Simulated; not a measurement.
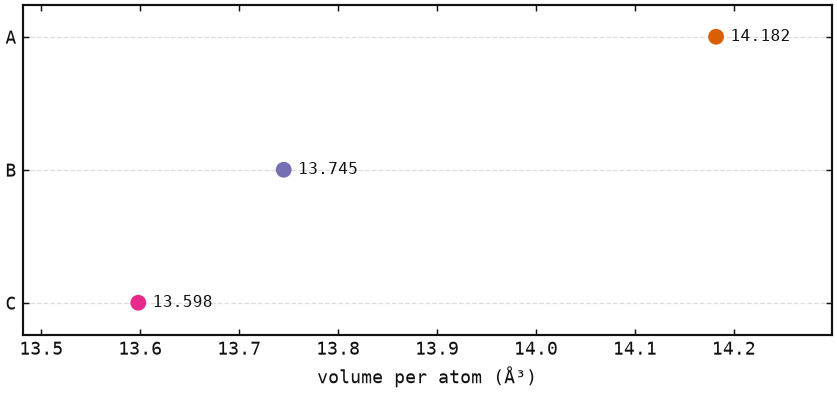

The plot gives the computed volume per atom by functional for SnO₂. The labels are replaced by letters. In alphabetical order the cases are: PBE; PBEsol; r2SCAN.

Calculation: relaxed lattice of one prototype by several density functionals, zero stress, symmetry kept, spin-unpolarised plane waves.

prototype anatase host; atoms in cell 6; periodic directions 3.

### Which letter stands for which functional?

A: PBE (14.2 Å³); B: PBEsol (13.7 Å³); C: r2SCAN (13.6 Å³).

Cost: 3 timed runs behind this (inputs of 6 atoms) needed 22 to 51 s of wall time each, on 2 threads of AMD EPYC 7R13 (Zen 3). The machines were shared, and the program was a development build.
